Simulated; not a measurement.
SrTe (space group P-6m2, No. 187): the end point of a relaxation with DFT PBEsol, scalar-relativistic, plane waves, PAW; the starting structure was generated, so it need not be a known form of this composition.

```xyz
2
Lattice="4.5070 0.0000 0.0000 -2.2535 3.9031 0.0000 0.0000 0.0000 4.1643" Properties=species:S:1:pos:R:3 pbc="T T T"
Sr    0.0000    0.0000    0.0000
Te    2.2535    1.3010    2.0822
```

Bonds are taken as Sr–Te below 3.7 Å. Simplification: prune 0- and 1-connected atoms, fold 2-connected ones into links.

Derive the underlying net.

The result is a uninodal 6-connected, three-periodic net: Sr and Te are 6-connected nodes. It is the acs net, known from WC. It is a single net, without interpenetration.

```tsv
node	links	point symbol	coordination sequence
Sr and Te	6	4⁹·6⁶	6 20 42 74
```

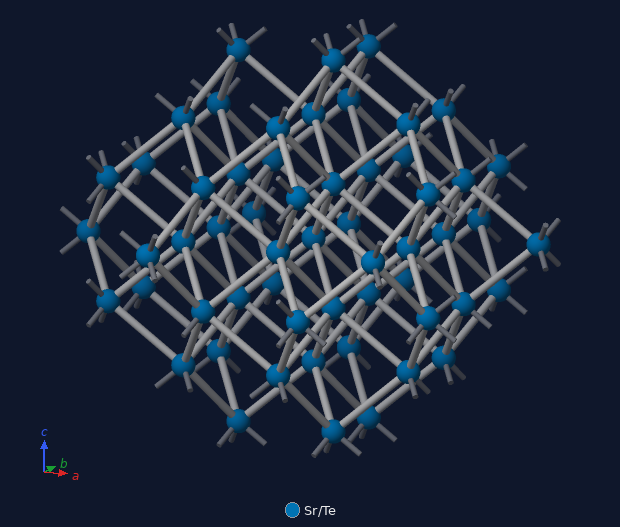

Nodes are coloured by topological kind. Edges to nodes outside the piece are drawn as stubs.

Timing: the PBEsol elastic-constant run behind this (2 atoms in its input) needed 84 s (wall time) on 4 threads (processor not recorded). The program was a development build.
